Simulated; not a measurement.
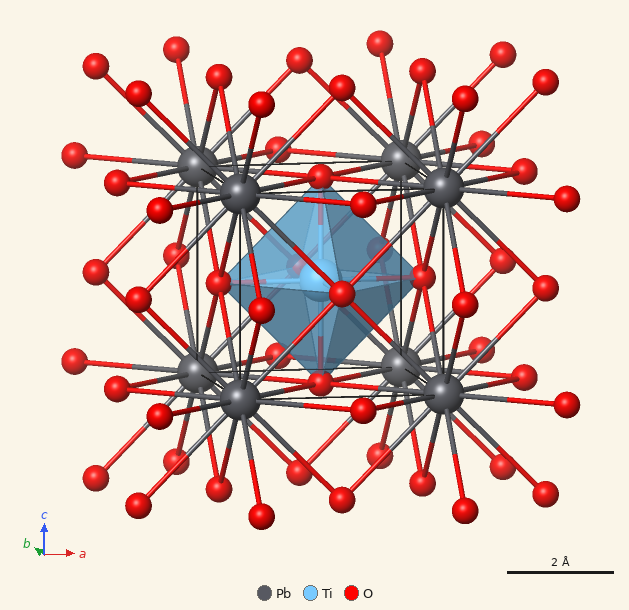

Drawn in the polyhedral manner and seen slightly off an axis. The lines enclose the conventional unit cell; boundary atoms appear with their images. Some neighbours outside the box are added.

TiPbO$_{3}$, cubic perovskite, space group Pm-3m (No. 221), a = 3.935 Å, b = 3.935 Å, c = 3.935 Å, α = 90.00°, β = 90.00°, γ = 90.00°. The structure comes from a structure type filled with these elements by a generator (whether the compound takes this form wasn't checked). Earlier steps of the study may have refined or changed the cell and positions. It was run through an electronic-structure code as a DFT input.

This one geometry was computed with an electronic-structure code (DFT, plane waves, PAW) at six levels of theory: LC-wPBE, PBE0, dielectric-dependent PBE0 (fraction 1/eps_inf of PBE), LDA, PBE with spin-orbit coupling and r2SCAN. It was relaxed beforehand with r2SCAN.

> Which level gives the highest pressure at this volume, and what does that say about its equilibrium volume?

Highest: PBE with spin-orbit coupling (4.3 GPa), which points to the largest equilibrium volume. Lowest, with the smallest volume: LDA (-7.4 GPa). Levels within 0.5 GPa of each other can't be told apart.

> How does the band gap change with the level of theory?

LDA: a gap of 1.57 eV, indirect, though the smallest direct gap is only 4 meV larger; PBE with spin-orbit coupling: a gap of 1.59 eV, indirect; r2SCAN: a gap of 1.92 eV, indirect, though the smallest direct gap is only 5 meV larger; dielectric-dependent PBE0 (fraction 1/eps_inf of PBE): a gap of 2.44 eV, indirect, though the smallest direct gap is only 9 meV larger; PBE0: a gap of 3.43 eV, indirect; LC-wPBE: a gap of 7.47 eV, indirect.

> Collect the results in a table.

| level | cutoff (eV) | k-mesh of the run's cell | gap (eV) | pressure (GPa) |
| --- | --- | --- | --- | --- |
| LC-wPBE | 420 | 4×4×4 | 7.47 | -4.3 |
| PBE0 | 420 | 4×4×4 | 3.43 | -1.9 |
| dielectric-dependent PBE0 (fraction 1/eps_inf of PBE) | 420 | 4×4×4 | 2.44 | 1.3 |
| LDA | 420 | 6×6×6 | 1.57 | -7.4 |
| PBE with spin-orbit coupling | 420 | 6×6×6 | 1.59 | 4.3 |
| r2SCAN | 500 | 6×6×6 | 1.92 | 0.0 |

Gaps are taken on the k-mesh, the band path or extra points of each run.

Cost: 6 timed runs behind this (inputs of 5 atoms) needed 1.1 to 35 s of wall time each (median 12 s), on 4 threads of Arm Neoverse V1. For example: LDA single point, 1.1 s; r2SCAN single point, 2.1 s; LC-wPBE single point, 17 s; PBE0 single point, 24 s. Launch command: `dft run input.yaml --threads 4 --pin off --max-ram 7372MiB --backend cpu --events-out ev --progress --plain --runs-dir out`. This isn't a like-for-like benchmark. The hosts were shared with other jobs. The program was a development build.
